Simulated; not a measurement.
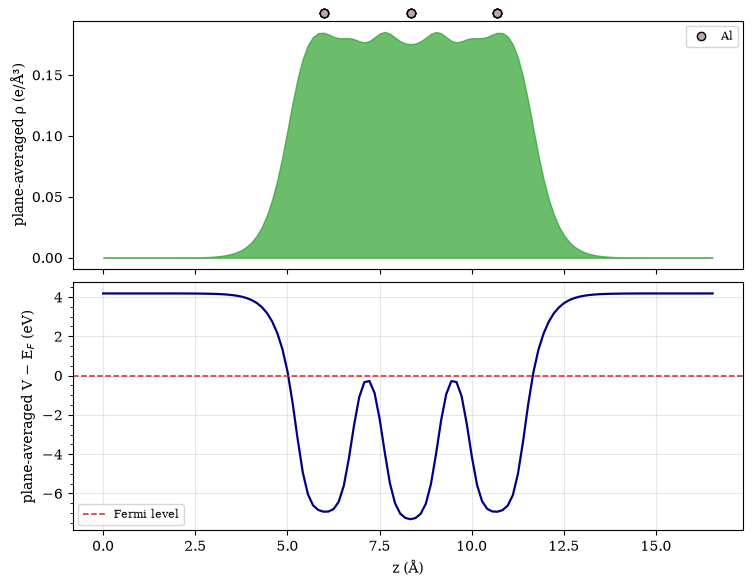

Figure 1: Al (slab). Plane average of the electrostatic potential energy of an electron and of the valence charge density (pseudo) across the slab. Circles mark the heights of the atoms.

Level of theory: DFT PBE-D3(BJ), scalar-relativistic, plane waves, PAW.

The density is the valence pseudo-density of a PAW calculation; it isn't the true density close to the nuclei.

```yaml
crystal:
  lattice:
    - [5.72757, 0.00000, 0.00000]
    - [2.86378, 4.96022, 0.00000]
    - [0.00000, 0.00000, 16.67654]
  atoms:
    - { symbol: Al, position: [0.16667, 0.16667, 0.05996] }
    - { symbol: Al, position: [0.66667, 0.16667, 0.05996] }
    - { symbol: Al, position: [0.16667, 0.66667, 0.05996] }
    - { symbol: Al, position: [0.66667, 0.66667, 0.05996] }
    - { symbol: Al, position: [0.83333, 0.33333, 0.20018] }
    - { symbol: Al, position: [0.33333, 0.33333, 0.20018] }
    - { symbol: Al, position: [0.83333, 0.83333, 0.20018] }
    - { symbol: Al, position: [0.33333, 0.83333, 0.20018] }
    - { symbol: Al, position: [0.00000, 0.00000, 0.34039] }
    - { symbol: Al, position: [0.50000, 0.00000, 0.34039] }
    - { symbol: Al, position: [0.00000, 0.50000, 0.34039] }
    - { symbol: Al, position: [0.50000, 0.50000, 0.34039] }
```

Read off the work function of this surface.

The potential is flat in the vacuum, 4.18 eV above the Fermi level; this is the work function, the same on both faces.

How thick is the slab, and how wide the vacuum?

The outermost nuclei are 4.7 Å apart, in 3 atomic planes; the rest of the cell's height, 12.0 Å, is vacuum.

Cost: the PBE-D3(BJ) relaxation behind this (12 atoms in its input) took 5.5 s on one thread of Intel Xeon Platinum 8488C (Sapphire Rapids). Launch command: `dft run input.yaml --threads 1 --pin off --max-ram 3072MiB --backend cpu --events-out ev --progress --plain --runs-dir out`. The host was shared with other jobs. The program was a development build.
